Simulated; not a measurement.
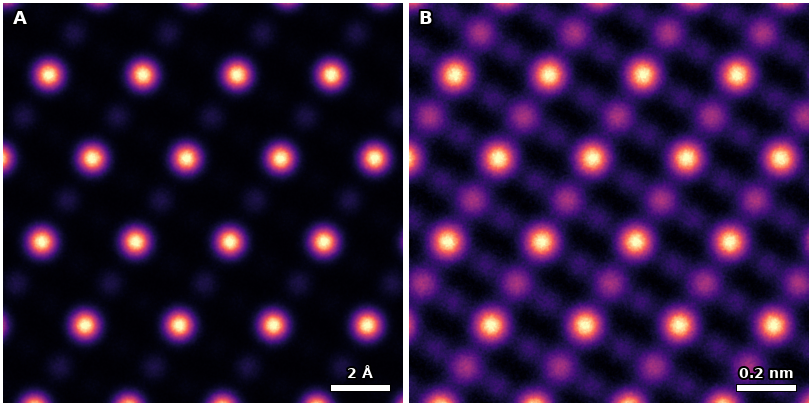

Two simulated images of the same area of KErO2 (R-3m, No. 166) along [211], with a probe of 0.77 Å. One is incoherent Z contrast (Z^1.7 per atom), the other the projected potential of neutral atoms blurred by the probe (iDPC-like, thin sample). Brightness is counted from the darkest point of the image. Shot noise was added. Structure used: the input geometry of a calculation.

Which panel is which, and how can one tell?

A is the Z-contrast image and B the potential image. The columns of 1 O per repeat reach about 2 % of the brightest peak (1 Er) in A but about 17 % in B, mainly since the potential grows much more slowly with atomic number. The O columns show clearly in B alone.

The run behind this (4 atoms in its input, 3 SCF iterations) needed 43 s on 4 threads (processor not recorded). The program was a development build.
